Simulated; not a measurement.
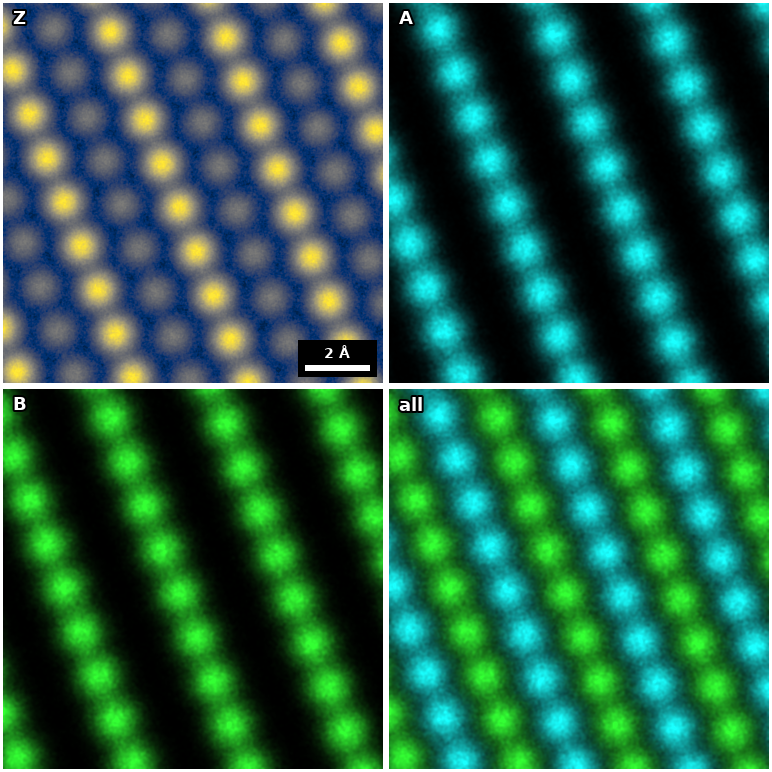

Te2Mo (Fm-3m, No. 225) along [210]. Panel Z: The image is simulated as a sum over atoms of Z^1.7, blurred by a 0.88 Å probe (no channelling). The probe carries 15 % of its weight in a tail 2.5 times as wide. The display is stretched by a gamma of 0.65; percentages refer to the linear signal. Shot noise was added. The other panels are simulated element maps (the number of atoms of one element along the beam, blurred by 1.1 Å, with counting noise; each on its own scale, no channelling); the last overlays them. Structure: coordinates from a relaxation with DFT, PBE, PAW with the program's default frozen-core files, scalar-relativistic; the starting structure was generated, so it need not be a known form of this composition.

Space group Fm-3m (No. 225). a = 6.656 Å, b = 6.656 Å, c = 6.656 Å, α = 90.00°, β = 90.00°, γ = 90.00°
```json
{"atom": "Mo", "site": "4a", "symmetry": "m-3m", "x": "0.0000", "y": "0.0000", "z": "0.0000"}
{"atom": "Te", "site": "8c", "symmetry": "-43m", "x": "0.2500", "y": "0.7500", "z": "0.7500"}
```

Question: Which element does each lettered map show?

Answer: A: Mo, B: Te. The projected cell (1.49 × 3.33 Å, 90°) holds 2 columns: 1 of Mo and 1 of Te. No column is shared by two of the mapped elements.

Time and hardware: the run behind this (3 atoms in its input) took 18 s on one thread of Intel Xeon 6975P-C (Granite Rapids). The command was `dft run input.yaml --threads 1 --pin off --max-ram 3072MiB --backend cpu --events-out ev --progress --plain --runs-dir out`. The host was shared with other jobs. The program was a development build.
